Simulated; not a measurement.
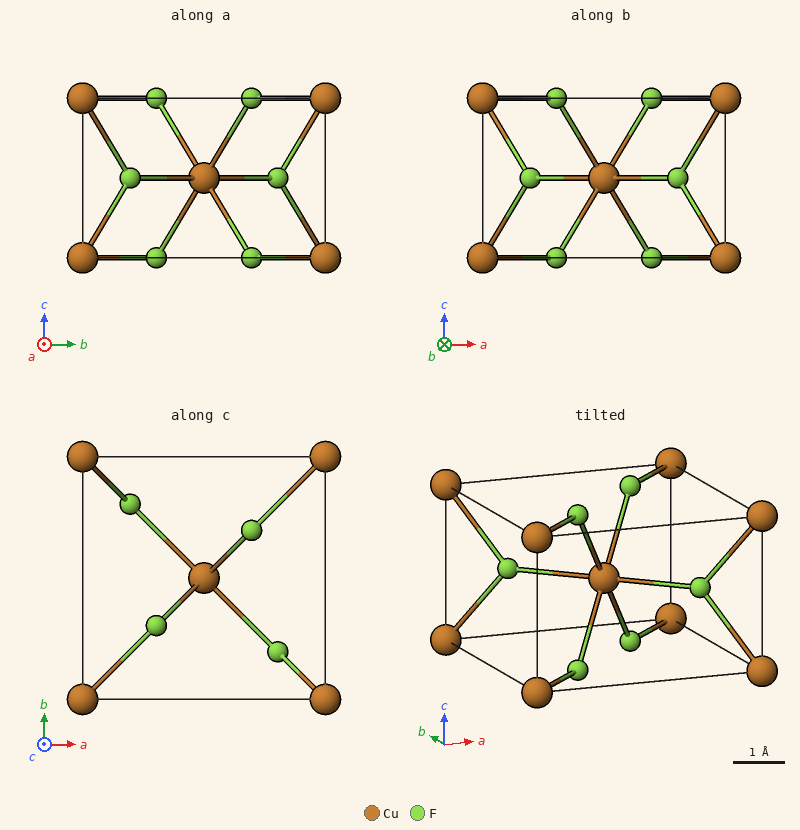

Crystal structure, ball-and-stick style, seen along the a axis, along the b axis, along the c axis and slightly off an axis. The parallelepiped is the conventional unit cell.

Lattice parameters: a = 4.8266 Å, b = 4.8266 Å, c = 3.1728 Å, α = 90.000°, β = 90.000°, γ = 90.000°.

Record the structure as a CIF in P1 with every atom of the cell, with free fractional coordinates to two decimals.

Answer.
```cif
data_structure
_symmetry_space_group_name_H-M 'P 1'
_symmetry_Int_Tables_number 1
_cell_length_a 4.8266
_cell_length_b 4.8266
_cell_length_c 3.1728
_cell_angle_alpha 90.000
_cell_angle_beta 90.000
_cell_angle_gamma 90.000
_cell_volume 73.91
loop_
_atom_site_label
_atom_site_type_symbol
_atom_site_fract_x
_atom_site_fract_y
_atom_site_fract_z
_atom_site_occupancy
Cu1 Cu 0.00 0.00 0.00 1
Cu2 Cu 0.50 0.50 0.50 1
F1 F 0.30 0.30 0.00 1
F2 F 0.70 0.70 0.00 1
F3 F 0.80 0.20 0.50 1
F4 F 0.20 0.80 0.50 1
```

Where the cell comes from: a generated cell, made by putting these elements into a known structure type (the compound may or may not exist in this form). No relaxation was applied. It went into a calculation with the program.

At this level of theory the cell isn't at rest (force components up to 0.6 eV/Å), so its distances can differ from those at equilibrium, the more so the softer the solid.

The run behind this (6 atoms in its input) needed 93 s of wall time on one thread (processor not recorded). The program was a development build.
